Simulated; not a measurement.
## Energy of GdO along an even scaling of the cell

System: GdO (F-43m, 2 atoms in the cell).
Method: Kohn-Sham DFT of a periodic cell, r2SCAN, built-in PAW, spin-polarised.

The 7 runs differ only in the geometry, by an even scaling of the cell at fixed fractional positions. The structure was built on a prototype by a generator; it need not be a known phase.

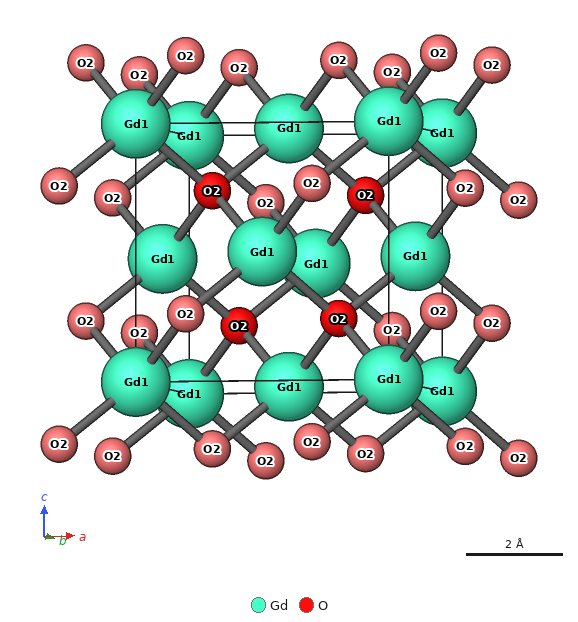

Figure 1. The structure of run 4 (ball-and-stick view of the cell 4 times as large as that of the calculation, set on its symmetry axes, seen at an oblique angle; neighbours outside the cell are drawn fainter; atoms are numbered from 1 in the order of the input).

### Input of run 4
```yaml
crystal:
  lattice:
    - [0.0, 2.7, 2.7]
    - [2.7, 0.0, 2.7]
    - [2.7, 2.7, 0.0]
  atoms:
    - { symbol: Gd, position: [0.0, 0.0, 0.0], spin: 7.0 }
    - { symbol: O, position: [0.25, 0.25, 0.25] }
hamiltonian:
  xc: r2scan
  pseudopotentials: { kind: paw }
magnetization:
  spin_polarized: true
kpoints:
  mp_grid: { grid: [9, 9, 9] }
scf:
  occupations: { method: fermi_dirac, width: 0.05 }
output:
  forces: true
  stress: true
  eigenvalues: true
```

Command:
```bash
dft run input.yaml --threads 2 --pin off --max-ram 5632MiB --backend cpu --events-out ev --progress --plain --runs-dir out
```

Lattice vectors (Å) and fractional positions of run 4:
```
   0.000000    2.700000    2.700000
   2.700000    0.000000    2.700000
   2.700000    2.700000    0.000000
Gd  0.000000  0.000000  0.000000
O   0.250000  0.250000  0.250000
```

Run 2 differs from it as follows:
```diff
-    - [0.0, 2.7, 2.7]
-    - [2.7, 0.0, 2.7]
-    - [2.7, 2.7, 0.0]
+    - [0.0, 2.6635090403, 2.6635090403]
+    - [2.6635090403, 0.0, 2.6635090403]
+    - [2.6635090403, 2.6635090403, 0.0]
```

### Results, with one run withheld

| run | volume per atom (Å³) | free energy per atom, from the lowest run given (meV) | pressure (GPa) |
| --- | --- | --- | --- |
| 1 | 18.502 | 10.49 | 4.67 |
| 2 | 18.896 | ? | ? |
| 3 | 19.289 | 0.00 | −0.22 |
| 4 | 19.683 | 3.16 | −2.31 |
| 5 | 20.077 | 11.20 | −4.20 |
| 6 | 20.470 | 23.65 | −5.90 |
| 7 | 20.864 | 40.07 | −7.43 |

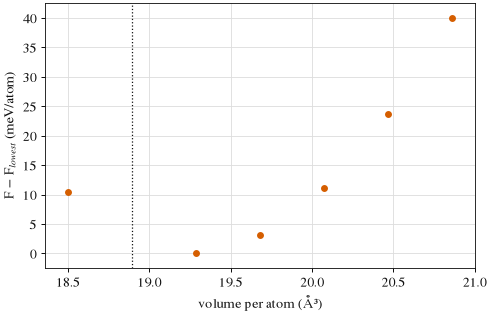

Figure 2. Free energy per atom of the runs given; the dotted line marks run 2.

Fit the runs given and predict run 2.

A cubic polynomial in V^(−2/3) (the Birch–Murnaghan form), fitted to the 6 runs given, misses them by at most 0.01 meV per atom. With x = V^(−2/3) − 0.13669 Å⁻², it reads F = 4.8424 − 3841.9 x + 7.5697e+05 x² + 1.1655e+05 x³ (meV per atom). At run 2 it gives 2.24 meV per atom, and the run itself gives 2.24. The slope of the fit gives a pressure −dF/dV of 2.09 GPa there, and the run prints 2.10 GPa. The fit has its minimum at 19.249 Å³ per atom, where V d²F/dV² gives 109 GPa: the bulk modulus at this level, since symmetry fixes the shape and the positions.

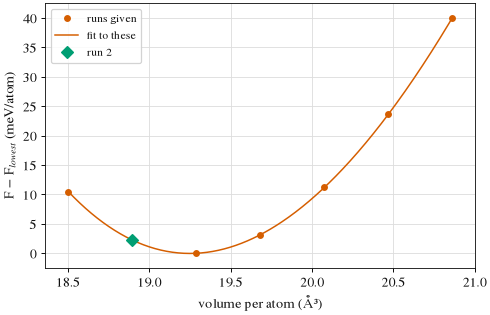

Figure 3. The fit and the withheld run.

### Output, shortened to warnings, some set-up lines, iterations and results (run 2)
```
Basis set: ecut = 500 eV, 941 PW (Γ), exchange–correlation on 120×120×120 points (64 copies of the dense FFT grid, shifted against one another)
Symmetry: 24 space group operations
k-points: 35 of 729 (time reversal used)
Initial density: superposition of atomic densities (chi_scale 0.1, normalization cell, long waves kept (reshape's long-wave potential 0.00 eV rms))
[...]
SCF iter   1: F=—  HF=-9917.832648 eV  |F-HF|=—  |Δ(HF+E_count)|=         —  Δρ=5.28e-2 (↑5.28e-2 ↓3.58e-2)  dr2=2.09e0  dr2_τ=3.34e-2  dr2_m=1.65e-1  M=6.989 μB ∫|m|=7.112 …
SCF iter   2: F=—  HF=-9917.549782 eV  |F-HF|=—  |Δ(HF+E_count)|=   2.83e-1  Δρ=2.05e-2 (↑2.05e-2 ↓1.84e-2)  dr2=4.77e-1  dr2_τ=9.53e-3  dr2_m=9.05e-3  M=7.173 μB ∫|m|=7.271 …
SCF iter   3: F=—  HF=-9917.581550 eV  |F-HF|=—  |Δ(HF+E_count)|=   3.18e-2  Δρ=1.26e-2 (↑1.18e-2 ↓1.26e-2)  dr2=1.67e-1  dr2_τ=1.36e-3  dr2_m=5.18e-3  M=7.441 μB ∫|m|=7.493 …
SCF iter   4: F=—  HF=-9917.708070 eV  |F-HF|=—  |Δ(HF+E_count)|=   1.27e-1  Δρ=1.09e-2 (↑7.63e-3 ↓1.09e-2)  dr2=8.95e-2  dr2_τ=4.60e-4  dr2_m=3.23e-3  M=7.649 μB ∫|m|=7.661 …
SCF iter   5: F=—  HF=-9917.842058 eV  |F-HF|=—  |Δ(HF+E_count)|=   1.34e-1  Δρ=8.04e-3 (↑5.80e-3 ↓8.04e-3)  dr2=5.00e-2  dr2_τ=2.92e-4  dr2_m=1.35e-3  M=7.801 μB ∫|m|=7.802 …
[... 8 lines ...]
SCF iter  14: F=—  HF=-9918.000226 eV  |F-HF|=—  |Δ(HF+E_count)|=   7.67e-6  Δρ=5.49e-5 (↑3.18e-5 ↓5.49e-5)  dr2=1.03e-6  dr2_τ=2.03e-8  dr2_m=3.05e-7  M=7.939 μB ∫|m|=7.940 …
SCF iter  15: F=—  HF=-9918.000228 eV  |F-HF|=—  |Δ(HF+E_count)|=   2.20e-6  Δρ=1.66e-5 (↑1.63e-5 ↓1.66e-5)  dr2=2.48e-7  dr2_τ=3.70e-9  dr2_m=1.91e-9  M=7.939 μB ∫|m|=7.940 …
SCF iter  16: F=—  HF=-9918.000230 eV  |F-HF|=—  |Δ(HF+E_count)|=   1.85e-6  Δρ=6.13e-6 (↑3.66e-6 ↓6.13e-6)  dr2=1.63e-8  dr2_τ=4.49e-10  dr2_m=2.60e-9  M=7.938 μB ∫|m|=7.940 …
SCF iter  17: F=-9918.000230 eV  HF=-9918.000230 eV  |F-HF|=1.47e-8  |Δ(HF+E_count)|=   3.18e-8  Δρ=2.06e-6 (↑2.06e-6 ↓2.00e-6)  dr2=2.53e-9  dr2_τ=6.62e-11  dr2_m=2.64e-11  …
SCF 1 converged in 17 iterations: F = -9918.000230 eV  dr2 = 2.53e-9
this state was not tested for a lower state beside it, because the mixer in use, unlike msr1, does not test its closes by its own steps (another_mixer; see scf.mixing.algorithm and scf.lower_state_search)
SCF converged after 17 iterations
Magnetization: 7.9384 μB (15.9692 up, 8.0308 down)
Absolute magnetization: 7.9396 μB (∫|ρ↑−ρ↓|, with the PAW one-centre terms)
Spin contamination: 0.0117 ħ² per cell (⟨S²⟩ above its minimum at these occupations)
Per-site moments (μB) at R_I (Å): [(7.013430814567281, 0.9514999279950903), (0.03949797346344547, 0.9514999279950903)]
Free energy (F): -9918.000230 eV
Harris-Foulkes:  -9918.000230 eV  (|F-HF|=1.47e-8)
Internal energy: -9917.995289 eV  (E = F + TS)
E sigma→0 (E₀):  -9917.997759 eV
Entropy (-TS):   -0.004941 eV (-2.470 meV/atom)
Fermi energy:    13.009947 eV
--- Per-component energies (eV) ---
  E_band       = -31.279615
  E_kinetic    = 582.061953
  E_local      = -2432.148903  (includes V_loc(G=0)·N_el)
  E_nonlocal   = 331.226251
  E_hartree    = 994.208141
  E_xc         = -301.206979
  E_vxc        = -391.753584  (∫ρ·V_xc dr)
  E_paw        = -6627.498454  (= ΣΔE_a)
  E_vpaw       = -131.310925  (= ΣTr[D̂ρ^β])
  E_aug_tail   = 0.000966  (compensation charges beyond the density's cutoff)
  E_vtau       = 22.229984  (kinetic-family band-sum trace: ∫τ·v_τ [+ j·A + Jᵃ·Aᵃ] dr)
  E_ewald      = -2464.945648
  E_core_change = 0.307384  (= ΣΔE_core)
  E_smearing   = -0.004941  (= −TS)
  E_closure    = 0.000000  (closes the sum)
  Σ components = -9918.000230   (vs F -9918.000230, Δ=0.00e0)
--- Forces (eV/Å), atoms counted from 1 ---
  atom   1  Gd     0.00000000    -0.00000000     0.00000000
  atom   2  O     -0.00000000     0.00000000    -0.00000000
  max |Σ_I F_I| component: 1.57e-16 eV/Å
--- Stress (GPa, compression-positive) ---
        2.095471       0.000000      -0.000000
        0.000000       2.095471      -0.000000
       -0.000000       0.000000       2.095471
  P = ⅓ Tr σ = 2.0955 GPa (20.955 kbar)
```

Warnings of the run: no lower state was ruled out. Points of doubt noted for this run: state may lie high.

Time and hardware: 7 timed runs behind this (r2SCAN single point; inputs of 2 atoms) took 9.1 to 13 s of wall time each (median 11 s), on 2 threads of Intel Xeon at 2.7 GHz. The hosts were shared, and the program was a development build.
